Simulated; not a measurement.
Consider SmCu5.

```xyz
6
Lattice="0.0150 -0.0026 -4.1148 2.5251 4.4088 -0.0065 5.0909 -0.0235 -0.0186" Properties=species:S:1:pos:R:3 pbc="T T T"
Sm    0.2252    0.0033   -0.1081
Cu    5.3142    2.5484   -0.1601
Cu    2.6636    1.6960   -4.0198
Cu    4.7642    4.3542   -2.0748
Cu    1.2784    2.0924   -2.0975
Cu    4.0534    1.8666   -2.1093
```

Space group P1; a generated structure, not necessarily the stable one; computed pressure about 11 GPa in this cell; the SCF solution may not be the lowest one; Hubbard U of 3.12 eV on Cu d and 5.62 eV on Sm f only; site moments Sm: +5.7 μB in one cell of 6 atoms (parallel main moments, as the calculation's own cell holds one site of this kind); spin-polarised.

Theory: DFT, PAW plane waves, PBE+U.

What will maps of the electron localisation function show?

Cu–Cu (2.32 Å): the ELF is about 0.20 at the midpoint (no shared electron pair shows on this line).

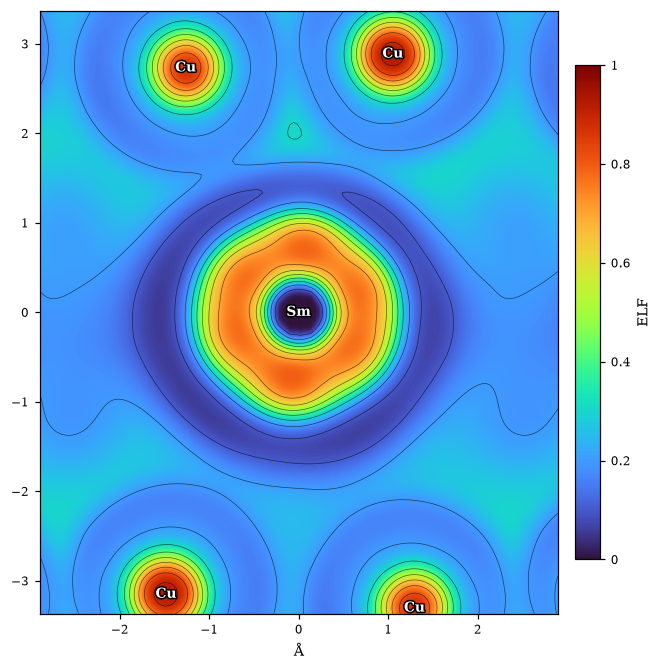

Computed electron localisation function on the (11̄0) plane of the conventional cell. 

In a PAW calculation such maps are meaningful between the atoms, not at the nuclei.

Time and hardware: the run behind this (6 atoms in its input) took 22 min on one thread (processor not recorded). The program was a development build.
